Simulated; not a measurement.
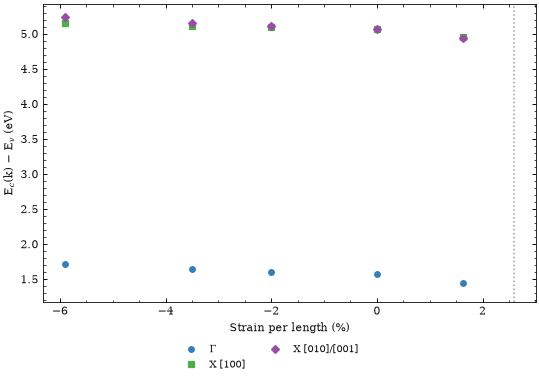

Lowest conduction level at each named k point, counted from the valence-band top at L. One run is left out (dotted line).

System: rocksalt ZnO, space group Fm-3m, 2 atoms in the primitive cell, relaxed with r2SCAN; unstrained, cubic a = 4.268 Å. The cell is strained along x with the other two lengths held; symmetry fixes the atoms. Points keep the names of the unstrained cell; those that the strain makes unlike carry their directions on the cubic axes x, y, z. Method: r2SCAN, built-in PAW set, no spin polarisation, no spin-orbit coupling, 10×10×10 k mesh, 500 eV cutoff.

```
 strain  Γ (eV)  X [100] (eV)  X [010]/[001] (eV)
 −5.9 %    1.71          5.15                5.23
 −3.5 %    1.64          5.11                5.15
   −2 %    1.61          5.09                5.11
    0 %    1.57          5.07                5.07
+1.63 %    1.44          4.95                4.94
```

> What does the missing run, at +2.59 %, give?

Fits through the other points give 1.40 eV at Γ, 4.92 eV at X [100] and 4.90 eV at X [010]/[001] (parabolas). The run itself gives 1.37, 4.89 and 4.87 eV, within 0.03 eV of the estimates.

> How does the strain split the X points of the conduction band?

Unstrained, the X points are equivalent. At −5.9 % the lowest conduction level is 5.15 eV at X [100] and 5.23 eV at X [010]/[001] above the valence top, a splitting of 0.08 eV, or 14 meV for each 1 % of strain on average.

The strain splits the twofold valence top at L, and levels count from its highest part. The PAW data sets were made with another functional. LDA, GGA and most meta-GGA functionals understate gaps. The usual form of ZnO is wurtzite.

Time and hardware: 6 timed runs behind this (r2SCAN single point; inputs of 2 atoms) took 1.4 to 9.5 s of wall time each (median 2 s), on 2 to 4 threads of Arm Neoverse N1 (where recorded). Some hosts were shared with other jobs. The program was a development build.
